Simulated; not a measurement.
# Single-point calculation, with input and output: WP (part 2 of 2)

The same run, continued: WP (4 atoms in the cell); DFT, PBEsol, paw_fr, spin-orbit coupling; cutoff 600 eV, 10×10×6 k-mesh, Gaussian smearing of 0.05 eV. The structure was built on a prototype by a generator; it need not be a known phase.

Geometry of the input (Å; fractional positions):
```
3.1982  -0.0000  0.0000
-1.5991  2.7697  0.0000
0.0000  0.0000  6.4296
W  0.0000  0.0000  0.0000
W  0.0000  0.0000  0.5000
P  0.3333  0.6667  0.2500
P  0.6667  0.3333  0.7500
```

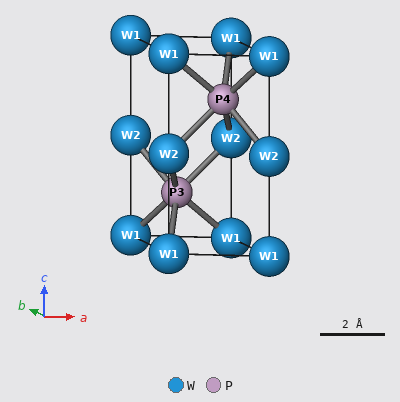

*The input geometry (ball-and-stick view of the cell of the calculation, seen slightly off an axis; atoms are numbered from 1 in the order of the input).*

File rho_z.tsv
```
# z_ang	rho[e/angstrom^3]	m_x[e/angstrom^3]	m_y[e/angstrom^3]	m_z[e/angstrom^3]	m_norm[e/angstrom^3]
# format = dft-planar-average/11
# lattice	3.198207032	-0.000000000	0.000000000
# lattice	-1.599103516	2.769728537	0.000000000
# lattice	0.000000000	0.000000000	6.429624241
# sites	4
# site	74	0.000000000	0.000000000	0.000000000
# site	74	0.000000000	0.000000000	3.214812120
# site	15	0.000000000	1.846485691	1.607406060
# site	15	1.599103516	0.923242845	4.822218181
0.000000	1.198124e0	0.000000e0	0.000000e0	0.000000e0	0.000000e0
0.119067	1.186895e0	0.000000e0	0.000000e0	0.000000e0	0.000000e0
0.238134	1.139752e0	0.000000e0	0.000000e0	0.000000e0	0.000000e0
0.357201	1.035941e0	0.000000e0	0.000000e0	0.000000e0	0.000000e0
0.476268	8.808689e-1	0.000000e0	0.000000e0	0.000000e0	0.000000e0
0.595336	7.118690e-1	0.000000e0	0.000000e0	0.000000e0	0.000000e0
0.714403	5.723802e-1	0.000000e0	0.000000e0	0.000000e0	0.000000e0
0.833470	4.841600e-1	0.000000e0	0.000000e0	0.000000e0	0.000000e0
0.952537	4.410041e-1	0.000000e0	0.000000e0	0.000000e0	0.000000e0
1.071604	4.210731e-1	0.000000e0	0.000000e0	0.000000e0	0.000000e0
1.190671	4.055355e-1	0.000000e0	0.000000e0	0.000000e0	0.000000e0
1.309738	3.888949e-1	0.000000e0	0.000000e0	0.000000e0	0.000000e0
1.428805	3.741301e-1	0.000000e0	0.000000e0	0.000000e0	0.000000e0
1.547873	3.655965e-1	0.000000e0	0.000000e0	0.000000e0	0.000000e0
1.666940	3.655965e-1	0.000000e0	0.000000e0	0.000000e0	0.000000e0
1.786007	3.741301e-1	0.000000e0	0.000000e0	0.000000e0	0.000000e0
1.905074	3.888949e-1	0.000000e0	0.000000e0	0.000000e0	0.000000e0
2.024141	4.055355e-1	0.000000e0	0.000000e0	0.000000e0	0.000000e0
2.143208	4.210731e-1	0.000000e0	0.000000e0	0.000000e0	0.000000e0
2.262275	4.410041e-1	0.000000e0	0.000000e0	0.000000e0	0.000000e0
2.381342	4.841600e-1	0.000000e0	0.000000e0	0.000000e0	0.000000e0
2.500409	5.723802e-1	0.000000e0	0.000000e0	0.000000e0	0.000000e0
2.619477	7.118690e-1	0.000000e0	0.000000e0	0.000000e0	0.000000e0
2.738544	8.808689e-1	0.000000e0	0.000000e0	0.000000e0	0.000000e0
2.857611	1.035941e0	0.000000e0	0.000000e0	0.000000e0	0.000000e0
2.976678	1.139752e0	0.000000e0	0.000000e0	0.000000e0	0.000000e0
3.095745	1.186895e0	0.000000e0	0.000000e0	0.000000e0	0.000000e0
3.214812	1.198124e0	0.000000e0	0.000000e0	0.000000e0	0.000000e0
3.333879	1.186895e0	0.000000e0	0.000000e0	0.000000e0	0.000000e0
3.452946	1.139752e0	0.000000e0	0.000000e0	0.000000e0	0.000000e0
3.572013	1.035941e0	0.000000e0	0.000000e0	0.000000e0	0.000000e0
3.691081	8.808689e-1	0.000000e0	0.000000e0	0.000000e0	0.000000e0
3.810148	7.118690e-1	0.000000e0	0.000000e0	0.000000e0	0.000000e0
3.929215	5.723802e-1	0.000000e0	0.000000e0	0.000000e0	0.000000e0
4.048282	4.841600e-1	0.000000e0	0.000000e0	0.000000e0	0.000000e0
4.167349	4.410041e-1	0.000000e0	0.000000e0	0.000000e0	0.000000e0
4.286416	4.210731e-1	0.000000e0	0.000000e0	0.000000e0	0.000000e0
4.405483	4.055355e-1	0.000000e0	0.000000e0	0.000000e0	0.000000e0
4.524550	3.888949e-1	0.000000e0	0.000000e0	0.000000e0	0.000000e0
4.643618	3.741301e-1	0.000000e0	0.000000e0	0.000000e0	0.000000e0
4.762685	3.655965e-1	0.000000e0	0.000000e0	0.000000e0	0.000000e0
4.881752	3.655965e-1	0.000000e0	0.000000e0	0.000000e0	0.000000e0
5.000819	3.741301e-1	0.000000e0	0.000000e0	0.000000e0	0.000000e0
5.119886	3.888949e-1	0.000000e0	0.000000e0	0.000000e0	0.000000e0
5.238953	4.055355e-1	0.000000e0	0.000000e0	0.000000e0	0.000000e0
5.358020	4.210731e-1	0.000000e0	0.000000e0	0.000000e0	0.000000e0
5.477087	4.410041e-1	0.000000e0	0.000000e0	0.000000e0	0.000000e0
5.596154	4.841600e-1	0.000000e0	0.000000e0	0.000000e0	0.000000e0
5.715222	5.723802e-1	0.000000e0	0.000000e0	0.000000e0	0.000000e0
5.834289	7.118690e-1	0.000000e0	0.000000e0	0.000000e0	0.000000e0
5.953356	8.808689e-1	0.000000e0	0.000000e0	0.000000e0	0.000000e0
6.072423	1.035941e0	0.000000e0	0.000000e0	0.000000e0	0.000000e0
6.191490	1.139752e0	0.000000e0	0.000000e0	0.000000e0	0.000000e0
6.310557	1.186895e0	0.000000e0	0.000000e0	0.000000e0	0.000000e0
```

File v_z.tsv
```
# z_ang	v_es[eV]	v_tot[eV]	b_x[eV]	b_y[eV]	b_z[eV]
# format = dft-planar-average/11
# xc	pbesol
# density_cutoff_ev	2400
# datasets	W=:simpson_from_first_knot:soft:shift=-886624	P=:simpson_from_first_knot:soft:shift=-560563
# lattice	3.198207032	-0.000000000	0.000000000
# lattice	-1.599103516	2.769728537	0.000000000
# lattice	0.000000000	0.000000000	6.429624241
# sites	4
# site	74	0.000000000	0.000000000	0.000000000
# site	74	0.000000000	0.000000000	3.214812120
# site	15	0.000000000	1.846485691	1.607406060
# site	15	1.599103516	0.923242845	4.822218181
0.000000	7.126342e-1	-1.427491e1	0.000000e0	0.000000e0	0.000000e0
0.119067	1.097596e0	-1.381307e1	0.000000e0	0.000000e0	0.000000e0
0.238134	2.204202e0	-1.247099e1	0.000000e0	0.000000e0	0.000000e0
0.357201	3.892241e0	-1.039094e1	0.000000e0	0.000000e0	0.000000e0
0.476268	5.948031e0	-7.822958e0	0.000000e0	0.000000e0	0.000000e0
0.595336	8.102190e0	-5.109875e0	0.000000e0	0.000000e0	0.000000e0
0.714403	1.000829e1	-2.691061e0	0.000000e0	0.000000e0	0.000000e0
0.833470	1.116664e1	-1.136835e0	0.000000e0	0.000000e0	0.000000e0
0.952537	1.118586e1	-8.705120e-1	0.000000e0	0.000000e0	0.000000e0
1.071604	1.014350e1	-1.818992e0	0.000000e0	0.000000e0	0.000000e0
1.190671	8.575923e0	-3.406828e0	0.000000e0	0.000000e0	0.000000e0
1.309738	7.038226e0	-5.028143e0	0.000000e0	0.000000e0	0.000000e0
1.428805	5.879035e0	-6.290847e0	0.000000e0	0.000000e0	0.000000e0
1.547873	5.271910e0	-6.966428e0	0.000000e0	0.000000e0	0.000000e0
1.666940	5.271910e0	-6.966428e0	0.000000e0	0.000000e0	0.000000e0
1.786007	5.879035e0	-6.290847e0	0.000000e0	0.000000e0	0.000000e0
1.905074	7.038226e0	-5.028143e0	0.000000e0	0.000000e0	0.000000e0
2.024141	8.575923e0	-3.406828e0	0.000000e0	0.000000e0	0.000000e0
2.143208	1.014350e1	-1.818992e0	0.000000e0	0.000000e0	0.000000e0
2.262275	1.118586e1	-8.705120e-1	0.000000e0	0.000000e0	0.000000e0
2.381342	1.116664e1	-1.136835e0	0.000000e0	0.000000e0	0.000000e0
2.500409	1.000829e1	-2.691061e0	0.000000e0	0.000000e0	0.000000e0
2.619477	8.102190e0	-5.109875e0	0.000000e0	0.000000e0	0.000000e0
2.738544	5.948031e0	-7.822958e0	0.000000e0	0.000000e0	0.000000e0
2.857611	3.892241e0	-1.039094e1	0.000000e0	0.000000e0	0.000000e0
2.976678	2.204202e0	-1.247099e1	0.000000e0	0.000000e0	0.000000e0
3.095745	1.097596e0	-1.381307e1	0.000000e0	0.000000e0	0.000000e0
3.214812	7.126342e-1	-1.427491e1	0.000000e0	0.000000e0	0.000000e0
3.333879	1.097596e0	-1.381307e1	0.000000e0	0.000000e0	0.000000e0
3.452946	2.204202e0	-1.247099e1	0.000000e0	0.000000e0	0.000000e0
3.572013	3.892241e0	-1.039094e1	0.000000e0	0.000000e0	0.000000e0
3.691081	5.948031e0	-7.822958e0	0.000000e0	0.000000e0	0.000000e0
3.810148	8.102190e0	-5.109875e0	0.000000e0	0.000000e0	0.000000e0
3.929215	1.000829e1	-2.691061e0	0.000000e0	0.000000e0	0.000000e0
4.048282	1.116664e1	-1.136835e0	0.000000e0	0.000000e0	0.000000e0
4.167349	1.118586e1	-8.705120e-1	0.000000e0	0.000000e0	0.000000e0
4.286416	1.014350e1	-1.818992e0	0.000000e0	0.000000e0	0.000000e0
4.405483	8.575923e0	-3.406828e0	0.000000e0	0.000000e0	0.000000e0
4.524550	7.038226e0	-5.028143e0	0.000000e0	0.000000e0	0.000000e0
4.643618	5.879035e0	-6.290847e0	0.000000e0	0.000000e0	0.000000e0
4.762685	5.271910e0	-6.966428e0	0.000000e0	0.000000e0	0.000000e0
4.881752	5.271910e0	-6.966428e0	0.000000e0	0.000000e0	0.000000e0
5.000819	5.879035e0	-6.290847e0	0.000000e0	0.000000e0	0.000000e0
5.119886	7.038226e0	-5.028143e0	0.000000e0	0.000000e0	0.000000e0
5.238953	8.575923e0	-3.406828e0	0.000000e0	0.000000e0	0.000000e0
5.358020	1.014350e1	-1.818992e0	0.000000e0	0.000000e0	0.000000e0
5.477087	1.118586e1	-8.705120e-1	0.000000e0	0.000000e0	0.000000e0
5.596154	1.116664e1	-1.136835e0	0.000000e0	0.000000e0	0.000000e0
5.715222	1.000829e1	-2.691061e0	0.000000e0	0.000000e0	0.000000e0
5.834289	8.102190e0	-5.109875e0	0.000000e0	0.000000e0	0.000000e0
5.953356	5.948031e0	-7.822958e0	0.000000e0	0.000000e0	0.000000e0
6.072423	3.892241e0	-1.039094e1	0.000000e0	0.000000e0	0.000000e0
6.191490	2.204202e0	-1.247099e1	0.000000e0	0.000000e0	0.000000e0
6.310557	1.097596e0	-1.381307e1	0.000000e0	0.000000e0	0.000000e0
```

Summary

```json
{"quantity": "outcome", "value": "converged"}
{"quantity": "space group (tolerance 0.01 Å)", "value": "P6₃/mmc (194)"}
{"quantity": "electrons treated", "value": "38"}
{"quantity": "free energy", "value": "−22043.1434 eV"}
{"quantity": "Fermi energy", "value": "18.709 eV"}
{"quantity": "net moment of the cell", "value": "0.00 μB"}
{"quantity": "integrated absolute moment", "value": "0.00 μB"}
{"quantity": "pressure", "value": "−0.17 GPa"}
{"quantity": "largest force (length of the vector)", "value": "under 0.001 eV/Å"}
{"quantity": "hardware", "value": "4 threads of an Arm (aarch64) CPU, shared host"}
{"quantity": "wall time", "value": "27 s (CPU time 1.7 min)"}
{"quantity": "peak memory", "value": "0.84 GiB"}
```

Settings noted for this run: basis.ecutwfc = "600 eV", hamiltonian.pseudopotentials = {"kind": "paw_fr"}, magnetization = {"noncollinear": true, "spin_orbit": true}.
